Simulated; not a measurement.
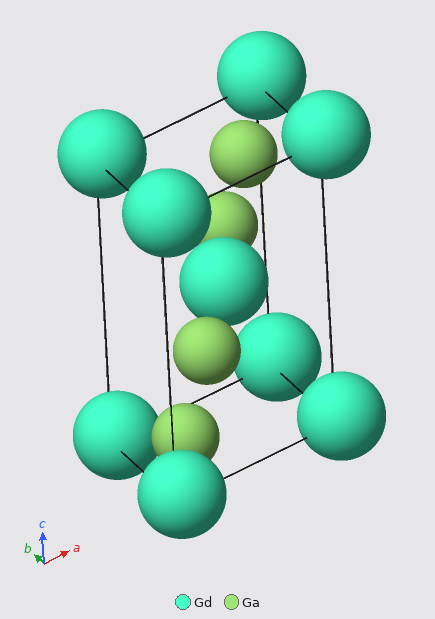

We look at a spheres-only model of the crystal slightly off an axis. Thin lines show the cell (the run's own, in a reduced setting), with boundary atoms drawn in all their periodic places.

```xyz
6
Lattice="4.2211 -0.0213 -0.0302 2.0625 3.6397 4.1516 2.0994 -3.6654 4.1554" Properties=species:S:1:pos:R:3 pbc="T T T"
Gd    2.2299    3.5372    4.1920
Gd    4.4317   -0.1571    4.2092
Ga    2.2294   -1.3465    2.1781
Ga    6.2717   -1.1833    6.1818
Ga    2.0178    1.2311    2.0507
Ga    6.2152    1.1948    6.2442
```

Electronic-structure method: unnamed code, DFT, PAW plane waves, PBE+U. Parameters: an energy cutoff of 420 eV, k-points about 0.35 Å⁻¹ apart, Methfessel-Paxton smearing of 0.013 eV, U_eff = 3.56 eV on Gd f, collinear spins. The state is ferromagnetic.

Q: List the Bader charges.

A: Gd +1.38 e; Ga -0.73 to -0.66 e.

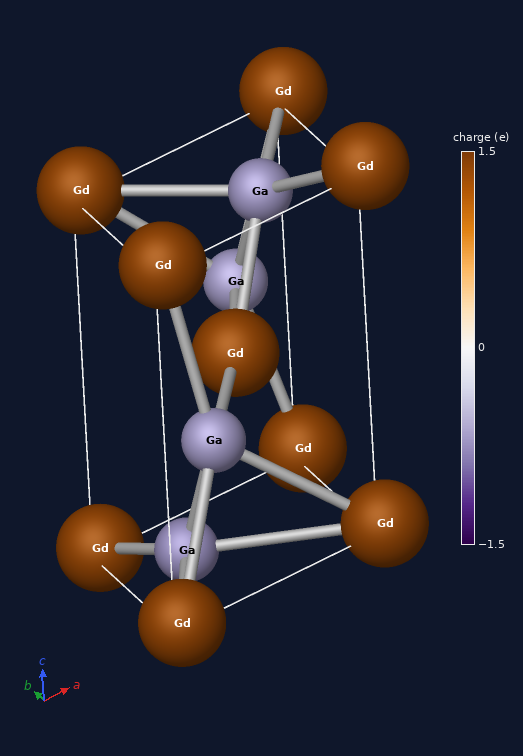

The atoms coloured by those charges.

The model is a known structure type with the cell strained and the atoms shaken on purpose; its atoms and cell weren't optimised. An electronic-structure calculation with the program was run on it.

At this level of theory the cell isn't at rest (force components up to 2.5 eV/Å), so its distances can differ from those at equilibrium, the more so the softer the solid, and its magnetic state may change on relaxation.

The run behind this (6 atoms in its input) took 1.9 min of wall time on one thread (processor not recorded). The program was a development build.
